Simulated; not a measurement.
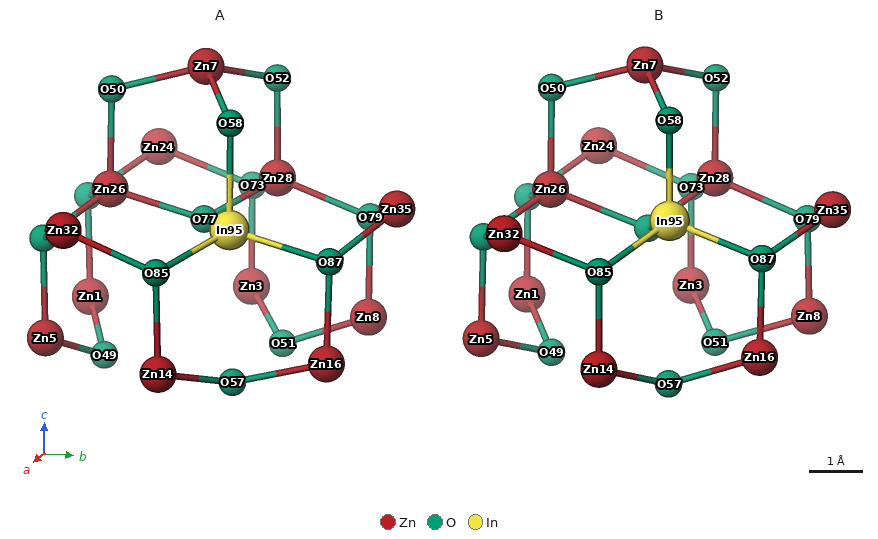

Two geometries of a defect cell of composition Zn46O48In, drawn at one scale. One is the start of a relaxation, the other its converged end. Style: ball-and-stick. Shown: the atoms within 4.2 Å of the atom that moves most (axes of the cell of the calculation (origin shifted)), slightly off an axis.

Method: DFT, PBEsol, PAW, plane waves. (plane-wave cutoff 420 eV; k-point mesh 1 × 1 × 1; mesh shifted by (0.25, 0.25, 0.25); collinear spin; atoms relaxed in a fixed cell; force threshold 0.03 eV/Å; at most 80 steps)

**Which geometry has the lower energy?**

Structure A is the relaxed one. The atom that moves furthest is an O atom (0.24 Å along [−1 −1 1]). By element the largest moves are O 0.24 Å, In 0.20 Å, Zn 0.17 Å. The lattice vectors keep their values. Among the contacts that change: In–O 2.012 → 2.145 Å, O–Zn 2.032 → 1.909 Å, In–O 1.946 → 2.068 Å, O–Zn 2.009 → 1.889 Å. Among the angles between lasting bonds that change: Zn–O–Zn 109.7° → 120.0°, O–In–O 110.9° → 100.9°, O–In–O 110.0° → 118.7°. The energy falls by 1.760 eV per cell of the calculation in 5 geometry steps. The largest force component goes from 2.3 to 0.026 eV/Å. The run took 8 s on 1 × NVIDIA GB200 with 8 threads of Arm Neoverse-V2, peak memory 2.2 GiB.
